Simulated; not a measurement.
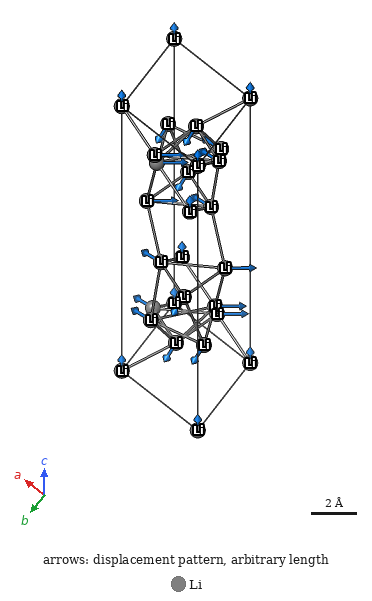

One vibrational mode of crystalline Li (a generated structure) at the zone centre. The blue arrows give the relative displacements of the atoms. Style: ball-and-stick. Shown: the conventional cell (3 times the calculation's cell), from a free direction. Lengths and directions refer to the drawn axes.

These are results of an electronic-structure code, DFT PBE, scalar-relativistic, plane waves, PAW, not measurements. (plane-wave cutoff 420 eV; k-point mesh 12 × 12 × 12; occupations fermi dirac; smearing width 0.15 eV; no spin polarisation)

The frequencies depend somewhat on the k-mesh and the smearing.

Q: What mode is this, and where does it lie in the spectrum?

A: This is the A_u mode at 301 cm⁻¹, optical level 9 of 12, counted from below, infrared-active by symmetry. In this calculation the crystal has no gap, so free carriers would screen its infrared response.

Timing: the PBE phonon run behind this took 15 min of wall time on one thread of Intel Xeon 6975P-C (Granite Rapids), with a peak memory of 2.2 GiB. The host was shared, so the time is rough. The program was a development build.
